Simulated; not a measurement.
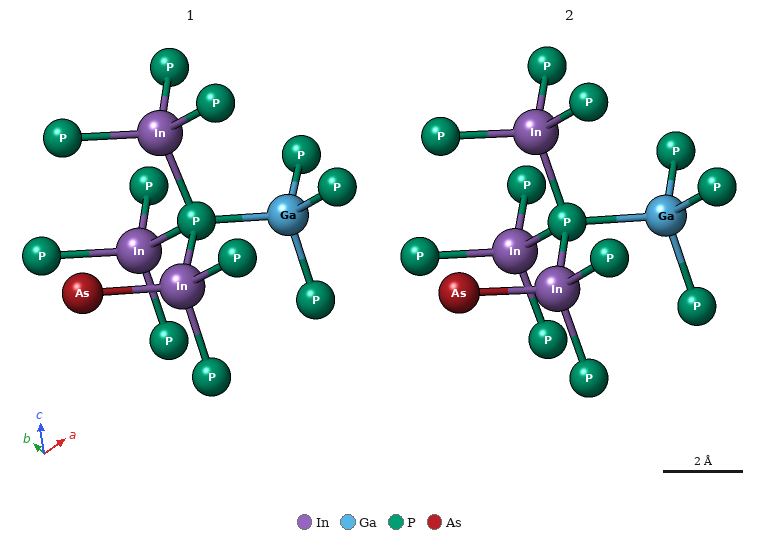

Two geometries of solid In56Ga8P56As8 (a generated structure, set up in P1), drawn at one scale. One is the start of a relaxation, the other its converged end. The picture is a ball-and-stick view of the atoms within 4.2 Å of the atom that moves most (axes of the cell of the calculation (origin shifted)), seen slightly off an axis.

The calculation used DFT, PBEsol, PAW, plane waves. Set-up: plane-wave cutoff 420 eV; k-point mesh 1 × 1 × 1; mesh shifted by (0.5, 0.5, 0.5); no spin polarisation; cell relaxed at fixed shape; force threshold 0.03 eV/Å; at most 80 steps.

Which geometry has the lower energy?

Answer. Structure 1 is the relaxed one. The largest move relative to the cell is that of a P atom, 0.22 Å roughly along [3 −1 −1]. Largest moves by element: P 0.22 Å, As 0.20 Å, Ga 0.17 Å, In 0.12 Å. Cell: a = b = c 16.552 → 16.546 Å (0.0 %). Volume −0.1 %. Near-neighbour distances that change, for instance: Ga–P 2.595 → 2.397 Å, Ga–P 2.560 → 2.395 Å, Ga–P 2.521 → 2.404 Å, In–P 2.503 → 2.562 Å. Bond angles that change, for instance: P–In–P 109.3° → 113.5°, In–P–In 110.8° → 106.9°, P–In–As 108.1° → 112.0°. The space group stays P1 (No. 1). The energy falls by 22.6 meV per atom in 4 geometry steps. Largest force component: 1.5 eV/Å at the start, 0.021 eV/Å at the end. The pressure goes from 0.35 to 0.01 GPa. Cost: 17 s on 1 × NVIDIA GB300 Max-Q with 8 threads of Arm Neoverse-V2, peak memory 3 GiB.
